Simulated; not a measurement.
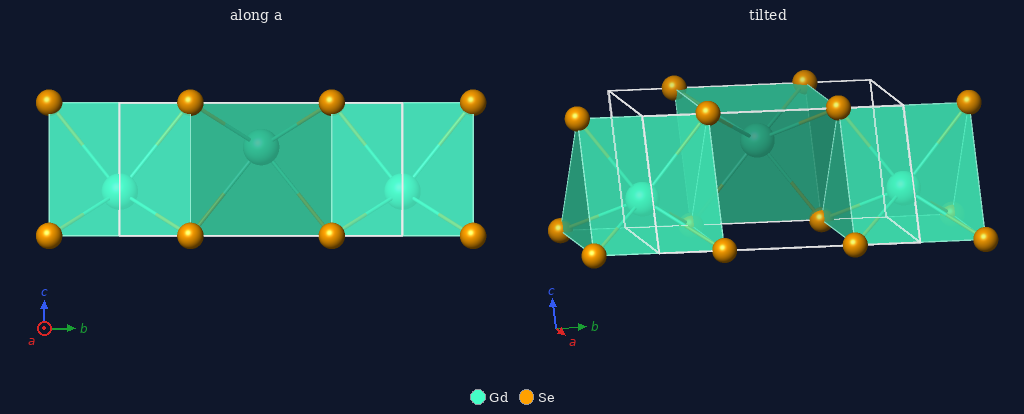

Polyhedral drawing of the structure, looking along the a axis and slightly off an axis. The frame is the conventional unit cell; atoms at its boundary are shown with their periodic copies. A few atoms beyond the faces are included.

GdSe, space group Pm (No. 6), a = 3.99 Å, b = 7.33 Å, c = 3.99 Å, α = 90.00°, β = 120.00°, γ = 90.00°.

Results below were computed with DFT PBE+U, scalar-relativistic, plane waves, PAW; the settings were a 420 eV plane-wave basis, k-points about 0.23 Å⁻¹ apart, Gaussian smearing of 0.05 eV, U_eff = 6.00 eV on Gd f, collinear spins. The state is antiferromagnetic, in a cell of 4 atoms.

What is the band gap, if any?

Answer. No gap: in this calculation bands cross the Fermi level.

Which way would the volume go on relaxing?

Answer. The computed pressure is 0.1 GPa, close to zero.

The initial geometry was a structure type filled with these elements by a generator (whether the compound takes this form wasn't checked). The cell was then strained or its atoms displaced on purpose. It went into a calculation with the program.

At this level of theory the run's own cell isn't at rest (forces up to 0.6 eV/Å), so its distances can differ from those at equilibrium, the more so the softer the solid, and its magnetic state may change on relaxation.

Time and hardware: the PBE+U single point behind this (4 atoms in its input) needed 74 s of wall time on 2 threads of Arm Neoverse V2, with a peak memory of 1.1 GiB. The command was `dft run input.yaml --threads 2 --pin off --max-ram 2662MiB --backend cpu --events-out ev --progress --plain --runs-dir out`. The host was shared, and the program was a development build.
